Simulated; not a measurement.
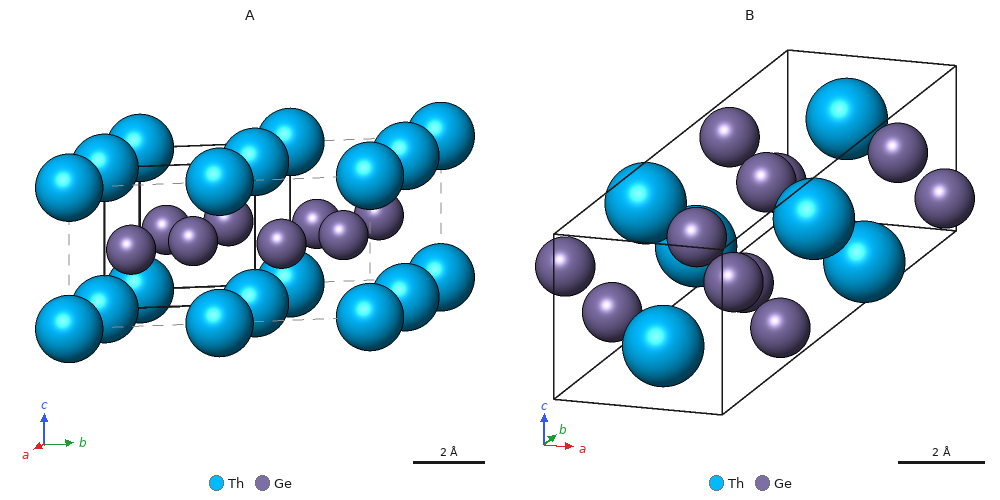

Two structures of ThGe2, each relaxed to rest (conventional cells in solid outline, small ones repeated, not to one scale). Method: DFT PBE, scalar-relativistic, plane waves, PAW, without spin polarisation.

> Which structures are these?

A: AlB₂ type, P6/mmm. B: 12 atoms a cell on a base-centred orthorhombic lattice, Cmcm.

> Which polymorph is favoured?

B is lower, by 92 meV/atom at this level of theory (energies at zero smearing). Volumes: A 23.0, B 23.7 Å³/atom.

One or both may be structure types tried for this composition rather than known phases.

Of two timed runs behind this, the shorter took 36 s of wall time and the longer 39 s, on 2 to 4 threads of Intel Xeon Platinum 8175M (Skylake/Cascade Lake) or Intel Xeon Platinum 8259CL (Skylake/Cascade Lake). Shared hosts; development build.
